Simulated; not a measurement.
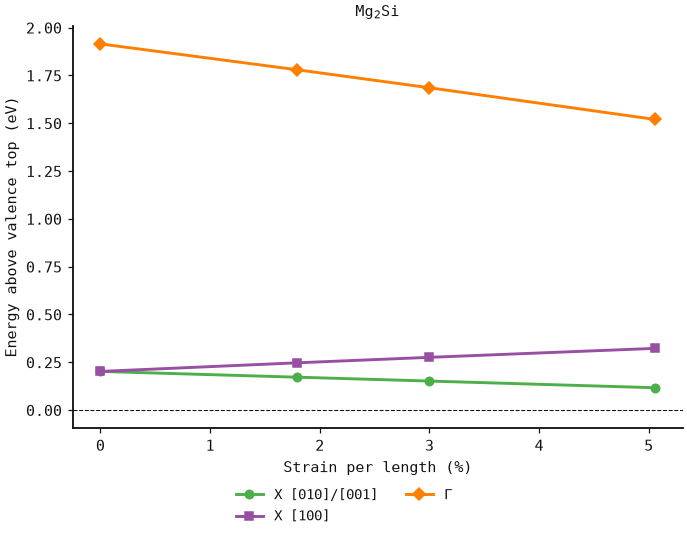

Lowest conduction level at each named k point, counted from the valence-band top at Γ.

System: antifluorite-type Mg2Si, space group Fm-3m (No. 225), 3 atoms in the primitive cell, relaxed with r2SCAN; unstrained, cubic a = 6.338 Å. The cell is strained along x with the other two lengths held; symmetry fixes the atoms. Points keep the names of the unstrained cell; those that the strain makes unlike carry their directions on the cubic axes x, y, z. Computed with an electronic-structure code: PBE, built-in PAW set, no spin polarisation, no spin-orbit coupling, 8×8×8 k mesh, 420 eV cutoff, Fermi-Dirac smearing of 0.02 eV.

Question: How does the strain split the X points of the conduction band?

Answer: Unstrained, the X points are equivalent. At +5.06 % the lowest conduction level is 0.12 eV at X [010]/[001] and 0.32 eV at X [100] above the valence top, a splitting of 0.21 eV, or 41 meV for each 1 % of strain on average.

The values:
```csv
strain,X [010]/[001] (eV),X [100] (eV),Γ (eV)
0 %,0.20,0.20,1.92
+1.79 %,0.17,0.25,1.78
+3 %,0.15,0.28,1.69
+5.06 %,0.12,0.32,1.52
```

The strain splits the threefold valence top at Γ, and levels count from its highest part. LDA, GGA and most meta-GGA functionals understate gaps. The cell was built by a generator and needn't be a form met in nature.

Cost: 4 timed runs behind this (PBE single point; inputs of 3 atoms) took 0.83 to 2.6 s of wall time each, on 2 to 4 threads of AMD EPYC 7R13 (Zen 3) or Intel Xeon at 2.5 GHz (Skylake/Cascade Lake), where recorded. Launch command of the longest: `dft run input.yaml --threads 4 --pin off --max-ram 4608MiB --backend cpu --events-out ev --progress --plain --runs-dir out`. Some hosts were shared with other jobs. The program was a development build.
